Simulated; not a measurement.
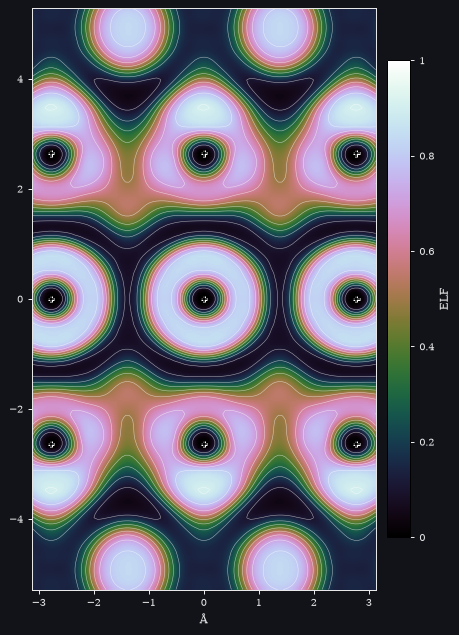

The electron localisation function on a plane through atoms (crosses mark nuclei in the plane).

Level of theory: DFT, r2SCAN+rVV10, plane waves, PAW.

Candidates:
A. Te₂Mo, a = 4.41 Å, b = 4.41 Å, c = 27.86 Å, α = 90.00°, β = 90.00°, γ = 120.00°. Space group R-3m; a structure from a database of computed crystals, not necessarily the ambient phase; started from the Na2O-166 prototype, which need not be the ambient phase; computed without spin polarisation.
B. SrC₂, a = 2.78 Å, b = 2.78 Å, c = 9.87 Å, α = 90.00°, β = 90.00°, γ = 120.00°. Space group P6₃/mmc; a structure from a database of computed crystals, not necessarily the ambient phase; started from the MoS2-164 prototype, which need not be the ambient phase.

Which system is this?

Candidate B: SrC₂ on the (010) plane of the conventional cell, which holds Sr and C. Sr–C (2.64 Å): the ELF is about 0.05 at the midpoint: no localised pair shows between them.

Wall-clock times with 6 atoms in the input: r2SCAN+rVV10 single point, 10 s; r2SCAN+rVV10 relaxation, 91 s. They ran on 2 threads of AMD EPYC 7R13 (Zen 3). This isn't a like-for-like benchmark. The hosts were shared, so the times are rough. The program was a development build.
